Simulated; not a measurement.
System: LaNbO4 (cell charge +1, with a compensating background) (cell with a defect).

Input file:

```
crystal:
  lattice:
    - [2.7342518706, -2.7342518706, -5.8767338648]
    - [2.7342518706, -2.7342518706, 5.8767338648]
    - [-5.4685037412, -5.4685037412, 0.0]
  atoms:
    - { symbol: Nb, position: [0.4922379199, -0.0193379314, 0.2449585545] }
    - { symbol: Nb, position: [0.0, 0.5, 0.75] }
    - { symbol: Nb, position: [0.0, 0.0, 0.5] }
    - { symbol: Nb, position: [0.498189973, 0.5003297682, 0.9999551257] }
    - { symbol: La, position: [0.9970122715, 0.5000827543, 0.2512999745] }
    - { symbol: La, position: [0.5, 1.0, 0.75] }
    - { symbol: La, position: [0.499480315, 0.5027186097, 0.500925689] }
    - { symbol: La, position: [0.0, 0.0, 1.0] }
    - { symbol: O, position: [0.6161948933, 0.2853849746, 0.293804027], spin: 1.0 }
    - { symbol: O, position: [0.1158250944, 0.7849801916, 0.7927792096] }
    - { symbol: O, position: [0.213732507, 0.8824698635, 0.2063942298] }
    - { symbol: O, position: [0.7150198084, 0.3841749056, 0.7072207904] }
    - { symbol: O, position: [0.9555871833, 0.1254047174, 0.2993596414] }
    - { symbol: O, position: [0.458201661, 0.6273567582, 0.799597357] }
    - { symbol: O, position: [0.3746699963, 0.5421227859, 0.2002429613] }
    - { symbol: O, position: [0.8726432418, 0.041798339, 0.700402643] }
    - { symbol: O, position: [0.8832194837, 0.7140424971, 0.4569857345] }
    - { symbol: O, position: [0.3853353245, 0.2144031946, 0.9598769785] }
    - { symbol: O, position: [0.7838639345, 0.6155722008, 0.0458563673] }
    - { symbol: O, position: [0.2854126264, 0.1163670828, 0.5429126162] }
    - { symbol: O, position: [0.5418540269, 0.8735769565, 0.4508607365] }
    - { symbol: O, position: [0.041798339, 0.3726432418, 0.950402643] }
    - { symbol: O, position: [0.6275613706, 0.960325955, 0.0487360166] }
    - { symbol: O, position: [0.1273567582, 0.458201661, 0.549597357] }
  host:
    lattice:
      - [-2.7342518706, 2.7342518706, 5.8767338648]
      - [2.7342518706, -2.7342518706, 5.8767338648]
      - [2.7342518706, 2.7342518706, -5.8767338648]
    atoms:
      - { symbol: Nb, position: [0.25, 0.75, 0.5] }
      - { symbol: Nb, position: [0.5, 0.5, 0.0] }
      - { symbol: La, position: [0.75, 0.25, 0.5] }
      - { symbol: La, position: [0.0, 0.0, 0.0] }
      - { symbol: O, position: [0.0913956959, 0.992200982, 0.4144415807] }
      - { symbol: O, position: [0.5777594012, 0.6769541152, 0.5855584193] }
      - { symbol: O, position: [0.742200982, 0.8277594012, 0.400805286] }
      - { symbol: O, position: [0.4269541152, 0.3413956959, 0.599194714] }
      - { symbol: O, position: [0.6586043041, 0.257799018, 0.0855584193] }
      - { symbol: O, position: [0.1722405988, 0.5730458848, 0.9144415807] }
      - { symbol: O, position: [0.007799018, 0.4222405988, 0.099194714] }
      - { symbol: O, position: [0.3230458848, 0.9086043041, 0.900805286] }
total_charge: 1
basis:
  ecutwfc: 420
  xc_grid: 2
kpoints:
  mp_grid: { grid: [2, 2, 2], shift: [0.0, 0.0, 0.0] }
hamiltonian:
  xc: pbe
  hubbard: { sites: [{ species: O, l: p, u_eff: 5.5 }] }
scf:
  occupations: { method: gaussian, width: 0.02 }
  lower_state_search: "off"
output:
  forces: true
  stress: false
  eigenvalues: true
  populations: true
  charged_corrections:
    defect_position: [0.61582509, 0.28498019, 0.29277921]
    epsilon: [[20.1303, 0.0, 0.0], [0.0, 20.1303, 0.0], [0.0, 0.0, 15.8679]]
  write_density: true
  write_potential: true
  elf: true
  volumetric_format: npy
magnetization:
  spin_polarized: true
relax:
  adjacent_minimum: "off"
  f_tol: 0.03
  max_steps: 40
```

Command:

```sh
dft run input.yaml --threads 8 --pin off --max-ram 14336MiB --backend cpu --events-out ev --progress --plain --runs-dir out
```

The fields are those of the run's last geometry, not of the input's.

Hubbard U of 5.5 eV on O p only; spin-polarised.

Computed with an electronic-structure code, DFT PBE+U, scalar-relativistic, plane waves, PAW.

Q: Predict the valence pseudo-density, electron localisation function and spin density between the atoms.

A: Nb–O (1.95 Å): the density is about 0.97 e/Å³ at the midpoint; the ELF peaks at about 0.80 in the valence shell of O, 0.6 Å from its nucleus, and drops to about 0.25 between the two atoms: no localised pair shows between them.
The largest spin moments sit on O: +0.8 μB in one cell of 24 atoms: a single local moment. The cell of the calculation (24 atoms) carries 1.0 μB of net spin moment.

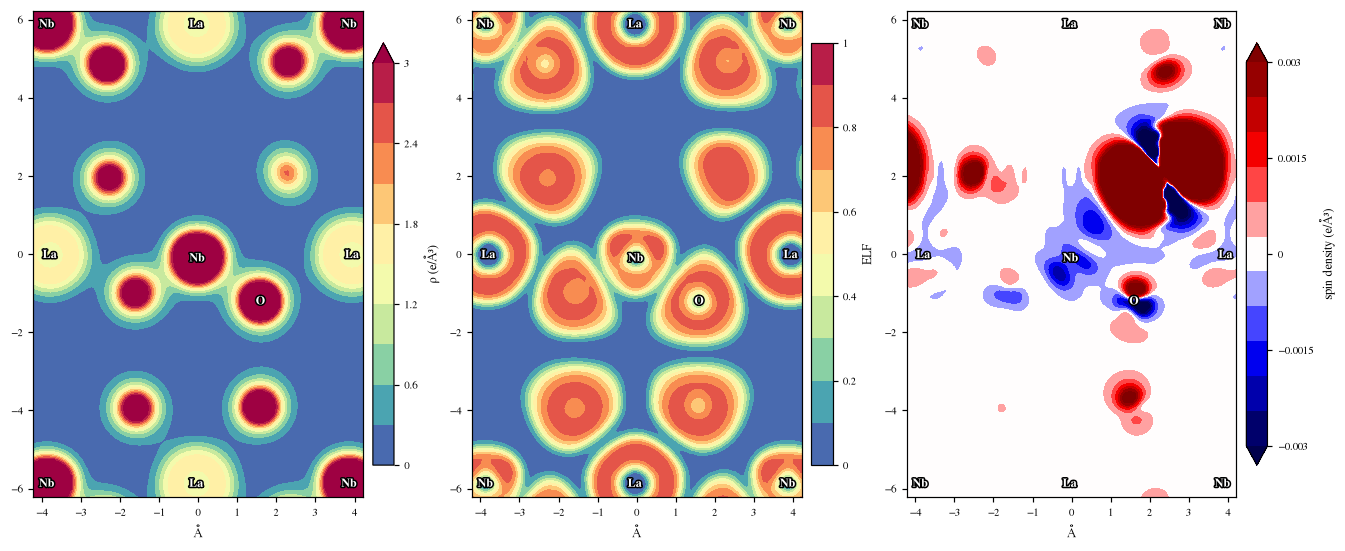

Computed valence pseudo-density, electron localisation function and spin density on the (110) plane of the calculation cell, in this order. Atoms just off the plane (O, 0.3 Å away) can leave unmarked features too.

In a PAW calculation such maps are meaningful between the atoms, not at the nuclei.

Run time: the PBE+U relaxation behind this (24 atoms in its input) needed 2 min on 8 threads of Arm Neoverse V2, with a peak memory of 2.2 GiB. The machine was shared with other jobs. The program was a development build.
